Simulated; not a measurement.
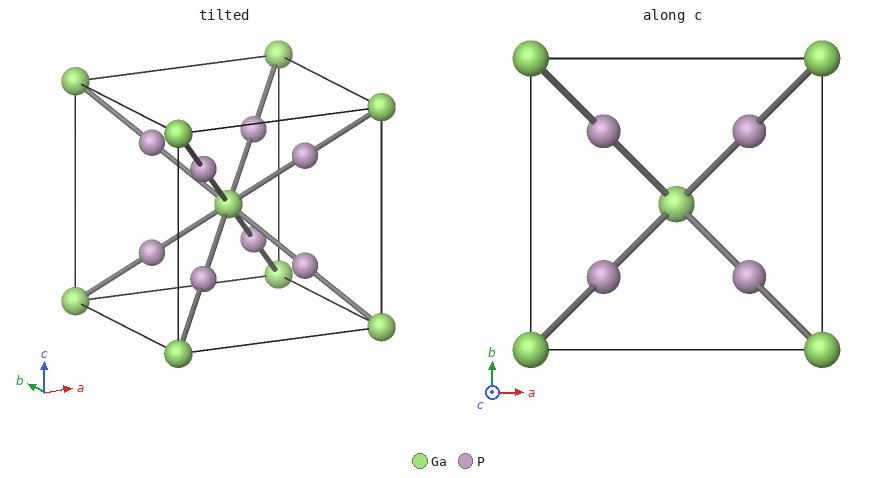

The structure above is drawn in ball-and-stick style and viewed slightly off an axis and along the c axis. Lines trace the edges of the conventional unit cell. Cell: a = 5.70 Å, b = 5.70 Å, c = 5.70 Å, α = 90.00°, β = 90.00°, γ = 90.00°.

Origin of the cell: a structure type filled with these elements by a generator (whether the compound takes this form wasn't checked). Earlier steps of the study may have refined or changed the cell and positions. A calculation with the program used it as input.

**Characterise what is shown.**

Its composition is GaP₄. The space group is Im-3m (No. 229); the lattice is body-centred cubic. It has 10 atoms to the cell (2 Ga, 8 P). Ga bonds to eight P in a cubic arrangement at about 2.5 Å. Around each P lie two Ga in a linear arrangement at about 2.5 Å. The bonds build a three-dimensional framework.

Theory: DFT PBE, scalar-relativistic, plane waves, PAW. Numerical settings: a cutoff energy of 420 eV, k-points about 0.16 Å⁻¹ apart, Gaussian smearing of 0.1 eV, no spin polarisation.

**Is it conducting or gapped at this level?**

No gap: in this calculation bands cross the Fermi level.

**What net charge does each kind of atom have (Bader)?**

Ga +0.78 e; P -0.19 e.

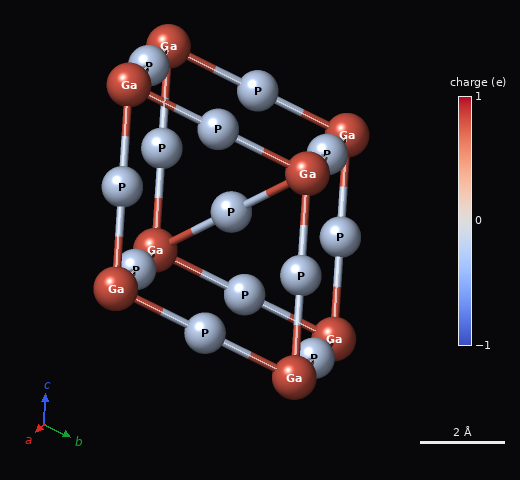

The atoms coloured by those charges. The run's cell of 5 atoms is drawn, so axes and origin can differ from the first picture.

**Does this geometry sit at a stationary point of the energy?**

Yes. All forces vanish to within 0.01 eV/Å. The pressure is 0.0 GPa, close to zero.

A run of the PBE single point behind this (5 atoms in its input) took 44 s of wall time on one thread of Arm Neoverse V1, with a peak memory of 0.41 GiB. Command: `dft run input.yaml --threads 1 --pin off --max-ram 2560MiB --backend cpu --events-out ev --progress --plain --runs-dir out`. The host was shared, so the time is rough. The program was a development build.
